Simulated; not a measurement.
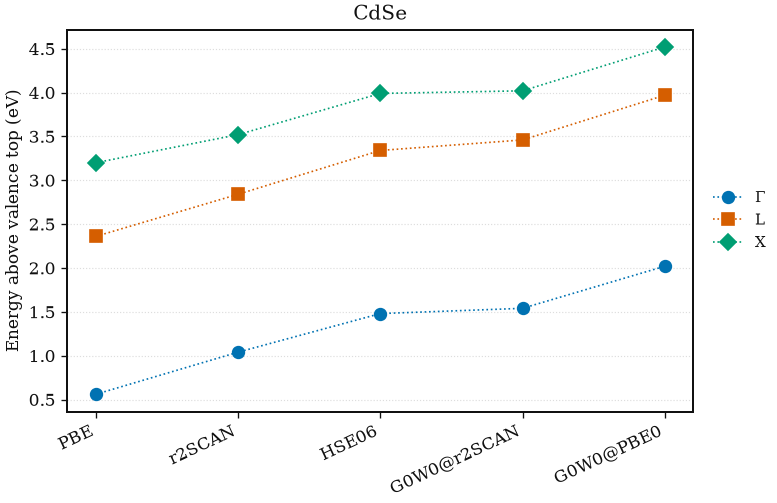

Lowest conduction level at each named k point, counted from the valence-band top at Γ, by several methods on one cell of zincblende CdSe, space group F-43m, 2 atoms in the primitive cell, relaxed with r2SCAN; cubic a = 6.136 Å. All runs are without spin-orbit coupling and carry no moments.

Question: Does G0W0@r2SCAN shift these levels rigidly from r2SCAN?

Answer: The shifts are +0.50 eV at Γ, +0.62 eV at L and +0.50 eV at X: a spread of 0.12 eV on a mean of 0.54 eV, so one shift describes them only roughly.

Question: How do the methods rank at Γ?

Answer: From low to high: PBE 0.56, r2SCAN 1.04, HSE06 1.48, G0W0@r2SCAN 1.54, G0W0@PBE0 2.02 eV. Too close to rank are HSE06 against G0W0@r2SCAN (different cutoffs).

Question: Do the methods agree on which of these conduction levels is lowest?

Answer: Yes: all put it at Γ.

```csv
method,program,Γ (eV),L (eV),X (eV)
PBE,unnamed code,0.56,2.36,3.20
r2SCAN,unnamed code,1.04,2.84,3.52
HSE06,unnamed code,1.48,3.34,3.99
G0W0@r2SCAN,unnamed code,1.54,3.46,4.02
G0W0@PBE0,unnamed code,2.02,3.97,4.52
```

Settings. PBE: built-in PAW set, 8×8×8 k mesh, 420 eV cutoff, Fermi-Dirac smearing of 0.02 eV. r2SCAN: built-in PAW set, 8×8×8 k mesh, 500 eV cutoff, fixed occupations. HSE06: built-in PAW set, 6×6×6 k mesh, 420 eV cutoff, fixed occupations. G0W0@r2SCAN: r2SCAN, built-in PAW set, 6×6×6 k mesh, 500 eV cutoff, fixed occupations, G0W0 with empty bands 316, screening cutoff 180 eV and frequency treatment contour deformation. G0W0@PBE0: PBE0, built-in PAW set, 6×6×6 k mesh, 420 eV cutoff, fixed occupations, G0W0 with empty bands 316, screening cutoff 180 eV and frequency treatment contour deformation.

These are five of the 10 methods that were run on this cell. Spin-orbit coupling is left out, which matters for Se. The usual form of CdSe is wurtzite, though both occur. r2SCAN, HSE06, G0W0@r2SCAN and G0W0@PBE0: the PAW data sets were made with another functional. LDA, GGA and most meta-GGA functionals understate gaps. G0W0@r2SCAN and G0W0@PBE0: the filled d shell of Cd makes GW gaps converge slowly, so they lie under their value at the basis limit. The GW values are at finite bands, cutoffs and mesh, short of the basis limit.

Run times: 5 timed runs behind this (inputs of 2 atoms) needed 9 s to 4.7 min of wall time each (median 86 s), on 2 threads of AMD EPYC 7R13 (Zen 3), where recorded, plus one NVIDIA H100 GPU for 2 of the runs. Among them: PBE single point, 9 s on 2 threads; r2SCAN single point, 15 s on 2 threads; HSE06 single point, 4.7 min on 2 threads. Launch command of the longest: `dft run input.yaml --threads 2 --pin off --max-ram 2211MiB --backend cpu --events-out ev --progress --plain --runs-dir out`. Each time covers all that its run computed. Some hosts were shared, so the times are rough. The program was a development build.
